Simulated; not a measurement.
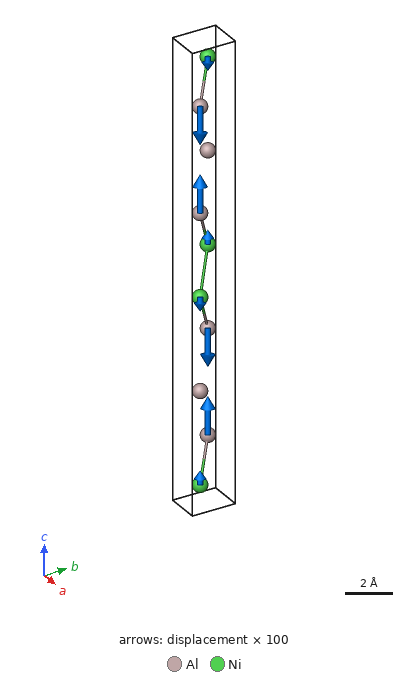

This is a relaxation of a crystal of Al$_{3}$Ni$_{2}$ (a generated structure, set up in P6_3/mmc). The starting structure is drawn; blue arrows show the displacements (the part carried along by the change of the cell is left out), 100 times their true length.

Style: ball-and-stick. Shown: the cell of the calculation, slightly off an axis.

The calculation used DFT PBE, scalar-relativistic, plane waves, PAW. (plane-wave cutoff 420 eV; k-point mesh 18 × 18 × 2; occupations gaussian; smearing width 0.1 eV; no spin polarisation; cell and atoms relaxed; force threshold 0.01 eV/Å; at most 80 steps)

> Which element moves most?

Aluminium: up to 0.017 Å, against 0.006 Å for nickel.

> Describe the change and its energy.

The largest moves relative to the cell, 0.017 Å, are those of Al atoms. Largest moves by element: Al 0.017 Å, Ni 0.006 Å. The volume changes by −0.2 %, with a = b 2.774 → 2.777 Å (+0.1 %), c 20.676 → 20.585 Å (−0.4 %). Near-neighbour distances that change, for instance: Ni–Ni 2.526 → 2.530 Å. The space group stays P6_3/mmc (No. 194). The energy falls by 0.4 meV per atom in 2 accepted moves (3 points after the start). The largest force component goes from 0.1 to 0.0032 eV/Å. The pressure goes from 0.06 to 0.05 GPa. At 1 point the geometry stayed and the basis and grid were re-selected for the new cell (energy shift of less than 0.05 meV per atom at most each time).

Timing: the PBE cell relaxation behind this (10 atoms in its input) took 62 s (wall time) on one thread of Intel Xeon 6975P-C (Granite Rapids), with a peak memory of 0.73 GiB. Launch command: `dft run input.yaml --threads 1 --pin off --max-ram 2560MiB --backend cpu --events-out ev --progress --plain --runs-dir out`. The host was shared, so the time is rough. The program was a development build.
